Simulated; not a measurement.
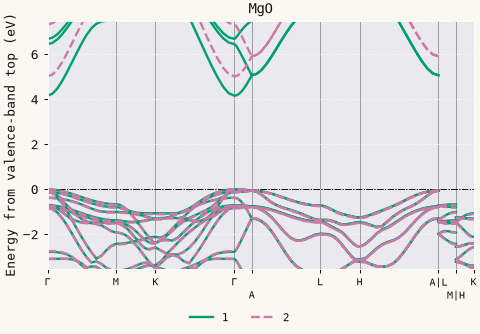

Band structures of MgO, space group P6_3/mmc, 8 atoms in the cell, by two methods on the same cell. Each is counted from its own valence-band top.

> Which curve is which? The methods: r2SCAN, PBE.

1 is PBE; 2 is r2SCAN. PBE gives a gap of 4.17 eV along the path and r2SCAN gives a gap of 5.02 eV along the path.

Settings. PBE: DFT PBE, scalar-relativistic, plane waves, PAW, no spin polarisation, 12×12×4 k mesh, 420 eV cutoff. r2SCAN: DFT r2SCAN, scalar-relativistic, plane waves, PAW, no spin polarisation, 12×12×4 k mesh, 500 eV cutoff, Gaussian smearing of 0.02 eV.

The structure is an invented one, so it need not be a known or stable phase.

Of two timed runs behind this (inputs of 8 atoms), the shorter took 21 s of wall time and the longer 34 s, on 4 threads of Arm Neoverse V1. The hosts were shared with other jobs. The program was a development build.
